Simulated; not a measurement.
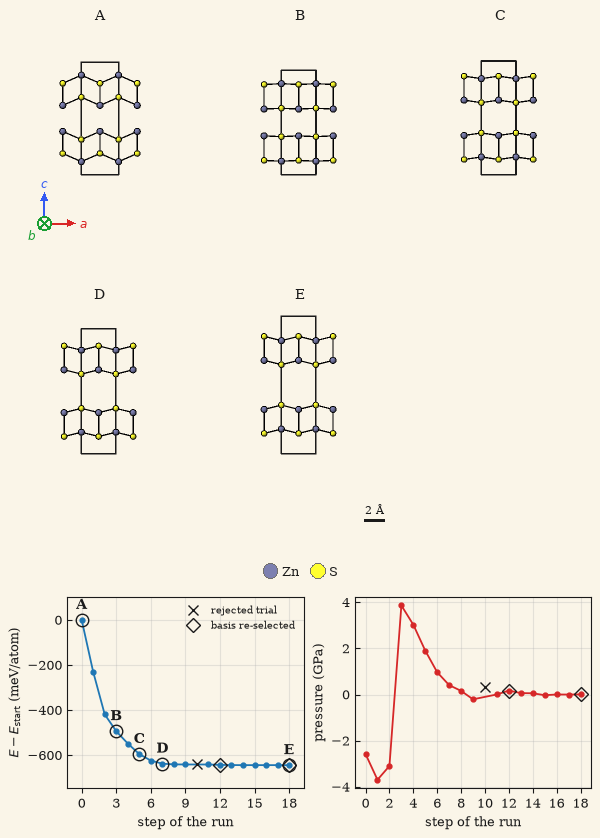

Frames of a relaxation of crystalline ZnS (built on the HgF-139 type type), marked on the history of the run. A ball-and-stick model of the conventional cell (2 times the calculation's cell), seen along the b axis. Lengths and directions refer to the drawn axes.

Method: DFT, PBEsol, plane waves, PAW.

The input:
```yaml
crystal:
  lattice:
    - [-1.86381855, 1.86381855, 5.62641987]
    - [1.86381855, -1.86381855, 5.62641987]
    - [1.86381855, 1.86381855, -5.62641987]
  atoms:
    - { symbol: Zn, position: [0.88451596, 0.88451596, 0.0] }
    - { symbol: Zn, position: [0.11548404, 0.11548404, 0.0] }
    - { symbol: S, position: [0.6881518, 0.6881518, 0.0] }
    - { symbol: S, position: [0.3118482, 0.3118482, 0.0] }
kpoints:
  mp_grid: { grid: [8, 8, 8] }
hamiltonian:
  xc: pbesol
scf:
  occupations: { method: fermi_dirac, width: 0.03 }
relax:
  f_tol: 0.01
  cell: {}
  max_steps: 120
```

Launched with:
```bash
dft run input.yaml --threads 2 --pin off --max-ram 2211MiB --backend cpu --events-out ev --progress --plain --runs-dir out
```

What happens along the run?

Answer. The largest moves relative to the cell, 0.86 Å, are those of Zn1 and Zn2. Zn2 goes along +c. Largest moves by element: Zn 0.86 Å, S 0.57 Å. Cell: a = b 3.728 → 3.448 Å (−7.5 %), c 11.253 → 13.757 Å (+22.3 %). Volume +4.6 %. Among the contacts that change: Zn1–S4 2.760 → 2.476 Å, Zn1–S3 2.210 → 2.404 Å. Among the angles between lasting bonds that change: S3–Zn2–S4 72.8° → 100.1°, Zn1–S3–Zn2 107.2° → 79.9°, S3–Zn2–S3 145.5° → 159.9°. The space group stays I4/mmm (No. 139). Over 15 accepted moves (18 points after the start) the energy falls by 644 meV per atom. Largest force component: 2.5 eV/Å at the start, 0.0017 eV/Å at the end. The pressure goes from −2.57 to 0.01 GPa. The line search rejected the trial step at point 10 of the run, counted from 0. The SCF was repeated twice at an unchanged geometry on a basis and grid sized afresh for the cell, which shifted the energy by 1.8 meV per atom at most. The run took 2 min on 2 threads of AMD EPYC 7571, on a shared host, peak memory 0.47 GiB. Energy changes below include the shifts from bases selected anew. From step 0 to 3: S atoms move most (0.54 Å), volume −20.0 %, energy −494 meV per atom. From step 3 to 5: Zn atoms move most (0.31 Å), volume +8.9 %, energy −102 meV per atom. From step 5 to 7: Zn atoms move most (0.20 Å), volume +9.4 %, energy −42.5 meV per atom. From step 7 to 18: S atoms move most (0.13 Å), volume +9.7 %, energy −6.8 meV per atom.

Limits of the set-up: without a dispersion correction the spacing of layers or molecules that only dispersion holds together is unreliable.
